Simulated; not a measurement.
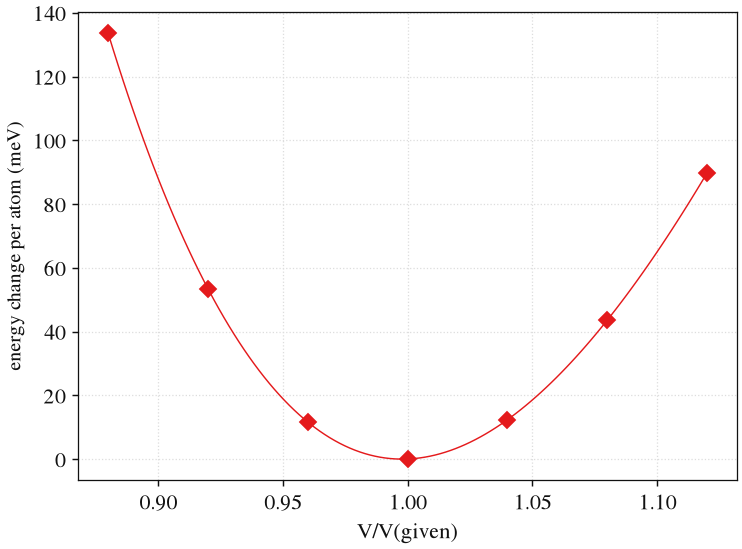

The picture above shows the energy change per atom against V/V(given).

How it was computed, with an electronic-structure code: plane-wave DFT, scalar-relativistic PAW made under PBE with cores redone for the functional, no dispersion; the given relaxed cell is scaled uniformly, energy at zero smearing counts from the unscaled cell, pressure at the given Fermi-Dirac smearing is positive in compression. Level: PBEsol, no spin polarisation.

### For which of these solids was it computed?
A. Ni, P6_3/mmc (No. 194), 10.4 Å³/atom
B. Lu, P6/mmm (No. 191), 27.4 Å³/atom
C. K, P6_3/mmc (No. 194), 71.3 Å³/atom

A, Ni: energy change per atom from 0 meV to 134 meV, V0 10.36 Å³/atom, B0 232 GPa. The others give: K, energy change per atom from 0.00 meV to 13.48 meV, V0 71.02 Å³/atom, B0 3.71 GPa; Lu, energy change per atom from 0.00 meV to 66.52 meV, V0 27.29 Å³/atom, B0 47.4 GPa.

For Ni, limits of the calculation: held non-magnetic: a magnetic state may lie lower.

Cost: 21 timed runs behind this (PBEsol equation of state; inputs of 2 to 3 atoms) needed 1.6 to 13 s of wall time each (median 3.1 s), on 2 threads of Arm Neoverse V1 or Arm Neoverse V2 (where recorded). Some hosts were shared, and the program was a development build.
